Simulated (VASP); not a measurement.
```yaml
crystal:
  lattice:
    - [5.44000, 0.00000, 0.00000]
    - [0.00000, 5.44000, 0.00000]
    - [0.00000, 0.00000, 5.44000]
  atoms:
    - { symbol: Zn, position: [0.00000, 0.00000, 0.00000] }
    - { symbol: Zn, position: [0.50000, 0.50000, 0.00000] }
    - { symbol: Zn, position: [0.50000, 0.00000, 0.50000] }
    - { symbol: Zn, position: [0.00000, 0.50000, 0.50000] }
    - { symbol: Se, position: [0.50000, 0.00000, 0.00000] }
    - { symbol: Se, position: [0.00000, 0.50000, 0.00000] }
    - { symbol: Se, position: [0.00000, 0.00000, 0.50000] }
    - { symbol: Se, position: [0.50000, 0.50000, 0.50000] }
```

Space group Fm-3m; a generated structure, not necessarily the stable one; computed pressure about −2 GPa in this cell.

All numbers below come from Kohn-Sham DFT of a periodic cell, PBE, VASP PAW PBE potentials, recommended (VASP 6.6.1).

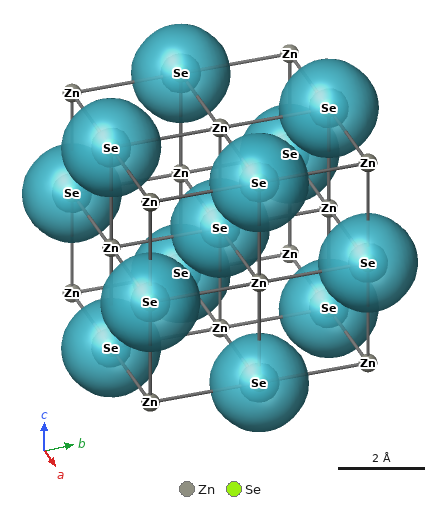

ZnSe. Isosurface of the ELF at 0.75 (cyan), seen at an oblique angle. Core shells and regions of very low density are left out. Sticks mark near contacts.

In a PAW calculation such maps are meaningful between the atoms, not at the nuclei.

Q: What do the ELF domains correspond to?

A: At this value the surface marks out four regions wrapped around Se (the valence shell of each), counted in one cell of 8 atoms. Any copies at cell faces, edges or corners count once.

Values along some short contacts:
Zn–Se (2.72 Å): the ELF is about 0.50 at the midpoint and 0.20 at its lowest between the atoms.

Time and hardware: the PBE single point behind this (2 atoms in its input) took 19 s of wall time on one MPI rank of Intel Xeon Platinum 8488C (Sapphire Rapids). The command was `mpirun -np 1 vasp_std > vasp.out`. The host was shared with other jobs.
